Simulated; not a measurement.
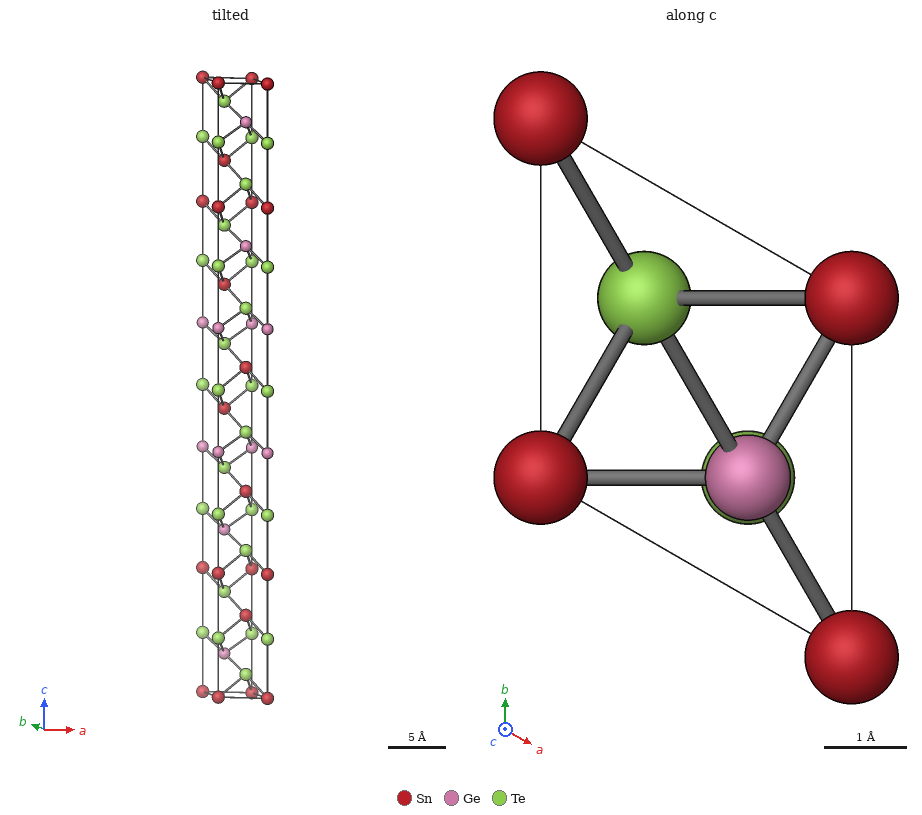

This ball-and-stick model is shown slightly off an axis and along the c axis. The wireframe shows the conventional unit cell. Cell: a = 4.41 Å, b = 4.41 Å, c = 54.28 Å, α = 90.00°, β = 90.00°, γ = 120.00°.

Origin of the cell: a structure type filled with these elements by a generator (whether the compound takes this form wasn't checked). Earlier steps of the study, as a rule a relaxation of our own, may have changed the cell and positions, so they can lie some per cent off the listed ones. An electronic-structure calculation with the program was run on it.

### Notes on the structure:

The structure is one of Sn₃Ge₂Te₅. Its lattice is rhombohedral (trigonal R), its space group R-3m (No. 166). The cell comprises 3 formula units: 9 Sn, 6 Ge, 15 Te. Sn is linked to six Te in an octahedral arrangement at about 3.2 Å. The neighbours of Ge are six Te in an octahedral arrangement at about 3.0 Å. Te takes three kinds of site: 6c with three Sn and three Ge in an octahedral arrangement (about 3.2 Å to Sn, 3.0 Å to Ge); 6c with three Sn and three Ge in an octahedral arrangement (about 3.2 Å to Sn, 3.0 Å to Ge); 3b with six Sn in an octahedral arrangement at about 3.2 Å. The bonds build a three-dimensional framework.

Method: DFT r2SCAN, scalar-relativistic, plane waves, PAW; a 500 eV plane-wave basis, k-points about 0.14 Å⁻¹ apart, Gaussian smearing of 0.01 eV, no spin polarisation.

### Is the electronic structure metallic or gapped?

A semiconductor at this level, with a gap of 0.26 eV, indirect.

### What net charge does each kind of atom have (Bader)?

Sn +0.69 e; Ge +0.46 e; Te -0.69 to -0.58 e.

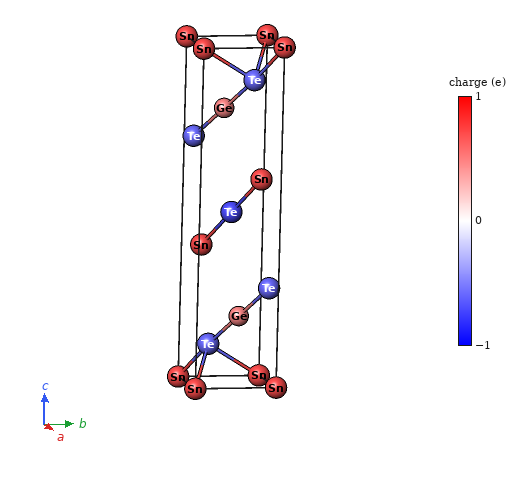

The atoms coloured by those charges. The run's cell of 10 atoms is drawn in a reduced setting, so axes and origin can differ from the first picture.

### Does the calculation find this structure at rest?

No. The largest force is 0.05 eV/Å, on Te. The pressure is -0.9 GPa, so the cell would contract.

The r2SCAN single point behind this (10 atoms in its input) needed 22 min on 4 threads of Arm Neoverse N1, with a peak memory of 7.8 GiB. The command was `dft run input.yaml --threads 4 --pin off --max-ram 8192MiB --backend cpu --events-out ev --progress --plain --runs-dir out`. The host was shared, so the time is rough. The program was a development build.
